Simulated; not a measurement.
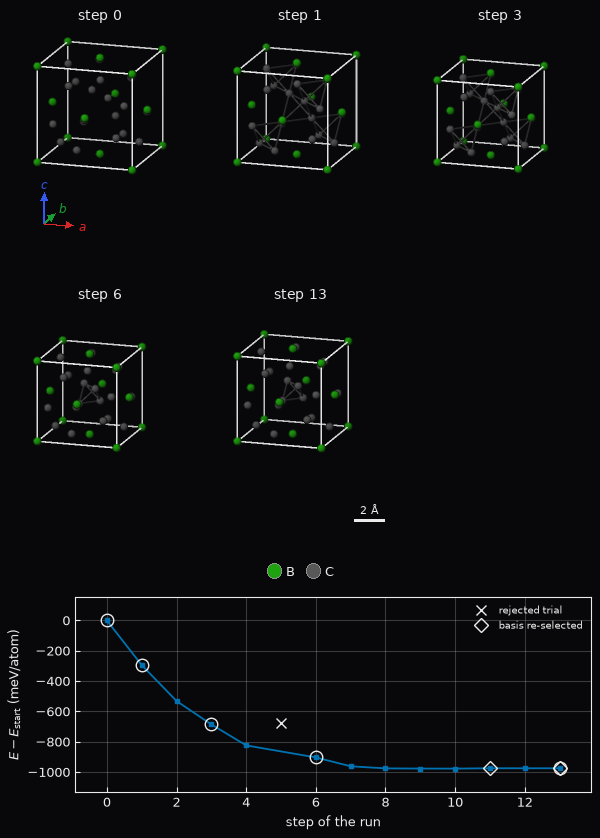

Frames of a relaxation of solid BC5 (a generated structure, set up in F-43m) (coarse preliminary run), marked on the history of the run. The picture is a ball-and-stick view of the conventional cell (4 times the calculation's cell), seen slightly off an axis. Lengths and directions refer to the drawn axes.

Method: DFT PBE, scalar-relativistic, plane waves, PAW. Set-up: plane-wave cutoff 420 eV; k-point mesh 4 × 4 × 4; occupations gaussian; smearing width 0.1 eV; no spin polarisation; cell and atoms relaxed; force threshold 0.04 eV/Å; at most 70 steps.

> Describe the path.

The energy falls by 974 meV per atom in 10 accepted moves (13 points after the start). The largest force component goes from 0.0023 to 0.00014 eV/Å. Pressure: −27.14 GPa at the start and 0.00 GPa at the end. The line search rejected the trial step at point 5 of the run, counted from 0. At 2 points the geometry stayed and the basis and grid were re-selected for the new cell (energy shift of 2.4 meV per atom at most each time). The largest moves relative to the cell, 0.32 Å, are those of C atoms. B stays in place. Cell: a = b = c 6.694 → 5.935 Å (−11.3 %). Volume −30.3 %. Some distances before and after: C–C 2.359 → 1.570 Å. New near contacts form: C–C (2.36 → 1.57 Å). The space group stays F-43m (No. 216). Cost: 15 s on 1 thread of Arm Neoverse V2, on a shared host, peak memory 0.3 GiB. Energy changes below include the shifts from bases selected anew. From step 0 to 1: volume −13.9 %, energy −294 meV per atom. From step 1 to 3: C atoms move most (0.05 Å), volume −27.6 %, energy −392 meV per atom. From step 3 to 6: C atoms move most (0.19 Å), volume −6.1 %, energy −218 meV per atom. From step 6 to 13: C atoms move most (0.07 Å), volume +19.1 %, energy −71.5 meV per atom.
